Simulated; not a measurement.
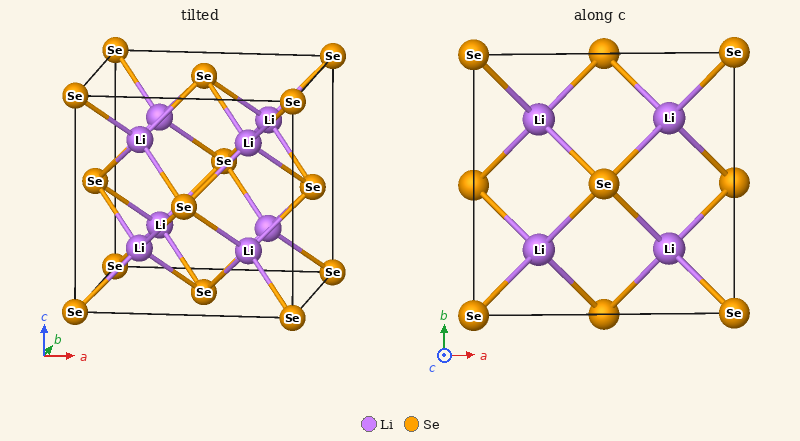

Structure drawing (ball-and-stick), viewed slightly off an axis and along the c axis. Lines trace the edges of the drawn cell (a repeat of the simulation cell).

Li2Se, a = 5.955 Å, b = 5.955 Å, c = 5.955 Å, α = 89.47°, β = 89.47°, γ = 89.47°. Strictly the space group is R-3m (No. 166, within 0.01 Å). It is a distorted form of a face-centred cubic structure, space group Fm-3m (No. 225) within 0.25 Å: antifluorite. The structure was taken from a structure type filled with these elements by a generator (whether the compound takes this form wasn't checked). The cell was then strained or its atoms displaced on purpose. It went into a calculation with the program.

This one geometry was computed with an electronic-structure code (DFT, plane waves, PAW) at three levels of theory: PBE, r2SCAN and HSE06. It was relaxed with r2SCAN and then strained.

How does the band gap change with the level of theory?

Answer. PBE: a gap of 2.94 eV, indirect; r2SCAN: a gap of 3.44 eV, indirect; HSE06: a gap of 3.78 eV, indirect.

Collect the results in a table.

Answer.
| level | cutoff (eV) | k-mesh of the run's cell | gap (eV) | pressure (GPa) |
| --- | --- | --- | --- | --- |
| PBE | 420 | 8×8×8 | 2.94 | 0.9 |
| r2SCAN | 500 | 8×8×8 | 3.44 | 0.6 |
| HSE06 | 420 | 6×6×6 | 3.78 | 0.3 |

Gaps are taken on the k-mesh, the band path or extra points of each run.

Wall times with 3 atoms in the input: PBE single point, 6.2 s; r2SCAN single point, 13 s; HSE06 single point, 4.5 min. They ran on 2 threads (processor not recorded). The times give a sense of scale, and aren't a controlled comparison. The program was a development build.
